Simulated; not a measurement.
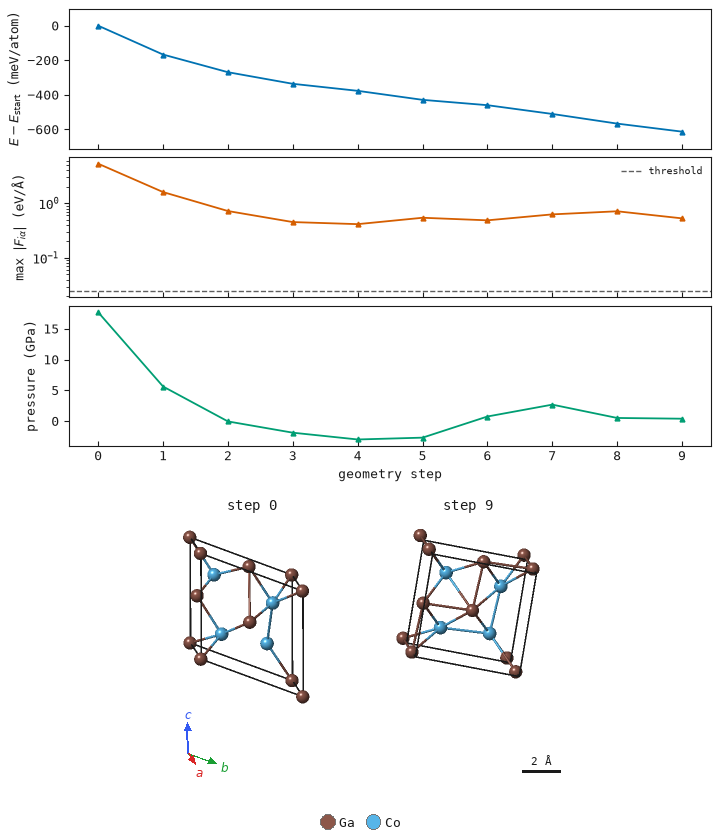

First and last geometry of a relaxation of a crystal of GaCo (a generated structure, set up in P1) (coarse preliminary run), with the history of the run. The picture is a ball-and-stick view of the cell of the calculation, seen slightly off an axis.

The calculation used DFT PBE, scalar-relativistic, plane waves, PAW.

Input file:
```yaml
crystal:
  lattice:
    - [0.0488815079, 2.2840575575, 2.2487781474]
    - [4.9514943721, 2.4119695087, -2.2789270828]
    - [-4.8731579801, 2.235870101, -2.2983537066]
  atoms:
    - { symbol: Ga, position: [0.0088115412, -0.0058418973, 1.27581e-05] }
    - { symbol: Ga, position: [0.5413004565, 0.5193980676, -0.0096202248] }
    - { symbol: Ga, position: [0.4688136223, 1.0162896933, 0.5252811686] }
    - { symbol: Ga, position: [-0.016554141, 0.479299073, 0.5181897933] }
    - { symbol: Co, position: [0.0151008961, 0.2312353561, 0.7306616995] }
    - { symbol: Co, position: [0.4548906177, 0.7594126049, 0.7190076307] }
    - { symbol: Co, position: [0.4776397282, 0.2546622651, 0.2481252132] }
    - { symbol: Co, position: [0.0499972789, 0.7455448374, 0.2683419612] }
basis:
  ecutwfc: 420
kpoints:
  mp_grid: { grid: [6, 4, 4] }
hamiltonian:
  xc: pbe
scf:
  occupations: { method: gaussian, width: 0.2 }
  lower_state_search: "off"
output:
  forces: true
  stress: true
  eigenvalues: true
relax:
  adjacent_minimum: "off"
  f_tol: 0.025
  max_steps: 60
  cell: { stress_tol: 0.25 }
```

Command:
```bash
dft run input.yaml --threads 1 --pin off --max-ram 2560MiB --backend cpu --events-out ev --progress --plain --runs-dir out
```

What do the curves and the structures tell?

Answer. The run was cut off at its time limit before the relaxation converged, so the last structure is only a point on the way. Ga3 moves most relative to the cell: 0.80 Å roughly along +a. By element the largest moves are Ga 0.80 Å, Co 0.71 Å. Cell: a 3.206 → 2.869 Å (−10.5 %), b 5.961 → 5.773 Å (−3.1 %), c 5.833 → 5.726 Å (−1.8 %), α 112.8° → 94.2°, β 90.9° → 89.5°, γ 88.1° → 90.1°. Volume −7.9 %. Among the contacts that change: Ga3–Co7 4.165 → 2.578 Å, Ga1–Co8 4.043 → 2.570 Å, Ga1–Co5 3.985 → 2.539 Å, Ga2–Co7 3.892 → 2.526 Å. New near contacts form: Ga1–Co5 (3.99 → 2.54 Å), Ga3–Co7 (4.16 → 2.58 Å). Bond angles that change, for instance: Co5–Ga1–Co8 176.4° → 111.8°, Ga2–Co7–Ga3 174.8° → 111.8°, Ga1–Co5–Ga4 173.9° → 111.4°. The space group stays P1 (No. 1). The energy falls by 613 meV per atom in 9 geometry steps. Largest force component: 5.3 eV/Å at the start, 0.53 eV/Å at the end. The pressure goes from 17.67 to 0.39 GPa.

Time and hardware: the PBE cell relaxation behind this (8 atoms in its input) was stopped at its time limit after 9.6 min of wall time on one thread of Arm Neoverse V2, with a peak memory of 0.62 GiB. The host was shared, and the program was a development build.
